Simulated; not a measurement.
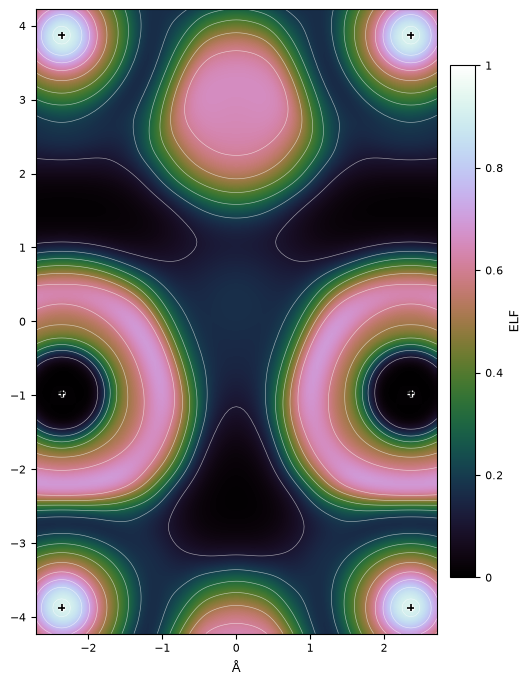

The ELF on a plane through atoms (crosses mark nuclei in the plane).

Computed with DFT, PBE, plane waves, PAW.

Candidates:
A. BeTe, a = 3.90 Å, b = 4.10 Å, c = 5.66 Å, α = 90.00°, β = 90.00°, γ = 90.00°. Space group Imm2; started from the zincblende prototype, which need not be the ambient phase; changed on purpose from its base cell (shear xy strain +5.1%).
B. CdTe, a = 4.73 Å, b = 4.73 Å, c = 7.75 Å, α = 90.00°, β = 90.00°, γ = 120.00°. Space group P6₃mc; started from the wurtzite prototype, which need not be the ambient phase; changed on purpose from its base cell (hydrostatic strain +2.0%).

### Which candidate gave the map?

Candidate B: CdTe on the (100) plane of the conventional cell, which holds Cd and Te. Cd–Te (2.90 Å): the ELF peaks at about 0.70 in the valence shell of Te, 1.2 Å from its nucleus, and drops to about 0.15 between the two atoms.

Time and hardware: of two timed runs behind this (PBE single point; inputs of 2 to 4 atoms), the shorter took 2.1 s of wall time and the longer 4.3 s, on 4 threads of Arm Neoverse V1. The hosts were shared, so the times are rough. The program was a development build.
